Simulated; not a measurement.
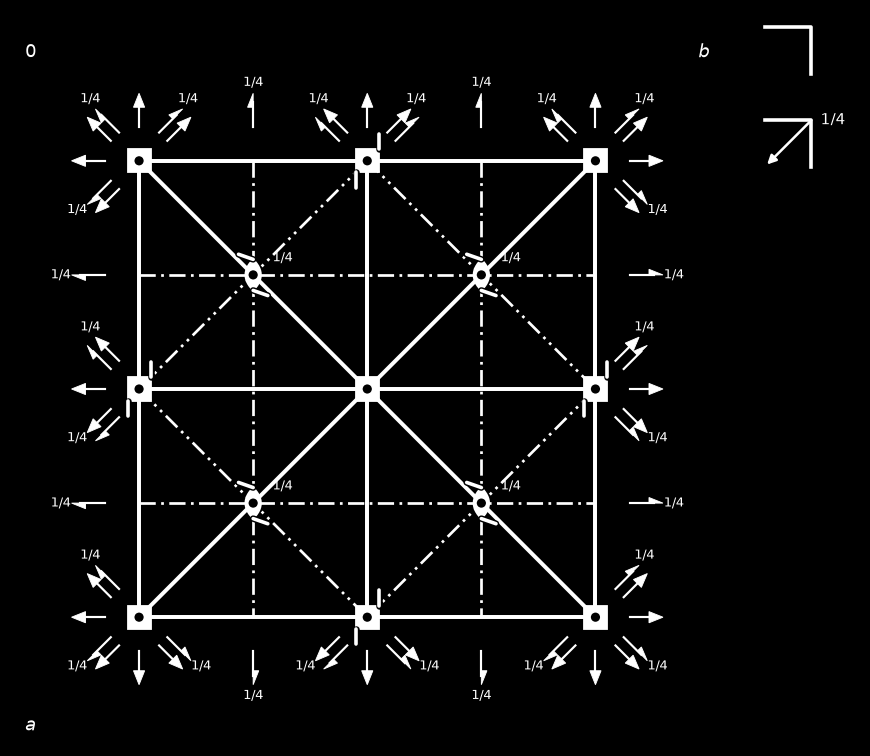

Symmetry elements of a space group, projected down c, computed from the operations of a computed or model structure of composition Pa.

Symbols follow the International Tables: origin at the upper left, the third axis towards the viewer; heavy, dashed, dotted, dash-dotted and dash-dot-dot lines are mirror, in-plane glide, out-of-plane glide, diagonal (n; with arrows d) and double (e) glide planes seen edge on; arrows at the rim are 2 (full head) and 2₁ (half head) axes in the plane; the corner sign is a plane parallel to the page; fractions are heights. Handed screw axes carry their printed symbol instead of tails.

Question: Identify the space group.

Answer: No. 139, I4/mmm; body-centred tetragonal, point group 4/mmm, 32 general positions a cell.

Question: List the elements shown.

Answer: 4₂ axes along c at (0, 1/2), (1/2, 0); 4 axes along c at (0, 0), (1/2, 1/2); 2₁ axes along c at (1/4, 1/4), (1/4, 3/4), (3/4, 1/4), (3/4, 3/4); inversion centres at (0, 0), (0, 1/2), (1/4, 1/4; c height 1/4), (1/4, 3/4; c height 1/4), (1/2, 0), (1/2, 1/2), (3/4, 1/4; c height 1/4), (3/4, 3/4; c height 1/4); mirror planes holding c and [1 1 0] or [−1 1 0]; e glide planes holding c and [1 1 0] or [−1 1 0]; mirror planes normal to a, at x = 0, 1/2; n glide planes normal to a, at x = 1/4, 3/4; mirror planes normal to b, at y = 0, 1/2; n glide planes normal to b, at y = 1/4, 3/4; a mirror plane normal to c at height 0; an n glide plane normal to c at height 1/4; 2 axes along [1 1 0] at heights 0, 1/4; 2 axes along [−1 1 0] at heights 0, 1/4; 2 axes along a at height 0; 2 axes along b at height 0; 2₁ axes along [1 1 0] at heights 0, 1/4; 2₁ axes along [−1 1 0] at heights 0, 1/4; 2₁ axes along a at height 1/4; 2₁ axes along b at height 1/4. Heights repeat every half period; positions are (a, b) fractions, modulo 1.

Cost: the HSE06 fixed-volume relaxation behind this took 95 s of wall time on 4 threads (processor not recorded). Launch command: `dft run input.yaml --threads 4 --pin off --max-ram 6144MiB --backend cpu --events-out ev --progress --plain --runs-dir out`. The program was a development build.
